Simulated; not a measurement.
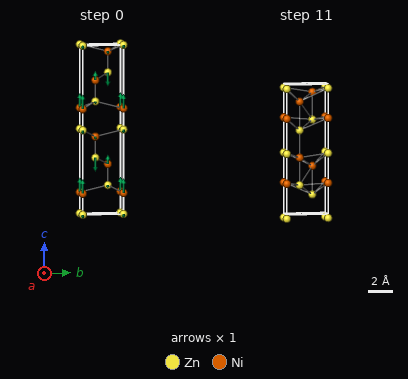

The structure of crystalline ZnNi (a generated structure, set up in P6_3mc) before (left) and after (right) a relaxation, at one scale. The green arrows give the displacements (the part carried along by the change of the cell is left out), at their true length.

Style: ball-and-stick. Shown: the cell of the calculation, from a free direction.

Case: stacking ABCACB.

The calculation used DFT PBE, scalar-relativistic, plane waves, PAW. Settings: plane-wave cutoff 420 eV; k-point mesh 12 × 12 × 4; occupations gaussian; smearing width 0.1 eV; no spin polarisation; cell and atoms relaxed; force threshold 0.01 eV/Å; at most 45 steps.

**Describe what moved and what it gained.**

The run was cut off at its time limit before the relaxation converged, so the last structure is only a point on the way. Over 11 geometry steps the energy falls by 1773 meV per atom. Largest force component: 13 eV/Å at the start, 0.63 eV/Å at the end. The pressure goes from 29.00 to −0.60 GPa. The largest moves relative to the cell, 1.24 Å, are those of Ni atoms. Largest moves by element: Ni 1.24 Å, Zn 1.21 Å. The drawn cell changes as follows: a = b 4.097 → 4.161 Å (+1.5 %), c 14.193 → 10.904 Å (−23.2 %); the volume changes by −20.8 %. Among the contacts that change: Ni–Zn 5.322 → 2.509 Å, Ni–Zn 3.787 → 2.409 Å, Ni–Zn 1.774 → 2.944 Å, Ni–Zn 3.787 → 2.653 Å. New near contacts form: Ni–Zn (2.96 → 2.29 Å), Ni–Zn (3.79 → 2.41 Å), Ni–Zn (3.79 → 2.65 Å), Ni–Zn (5.32 → 2.51 Å). Bond angles that change, for instance: Ni–Zn–Ni 104.0° → 57.0°, Zn–Ni–Zn 104.0° → 57.0°, Zn–Ni–Zn 104.0° → 66.8°. The space group stays P6_3mc (No. 186). Cost: 11 min on 2 threads of AMD EPYC 9R45 96-Core Processor (Zen 5), on a shared host, peak memory 1.2 GiB.
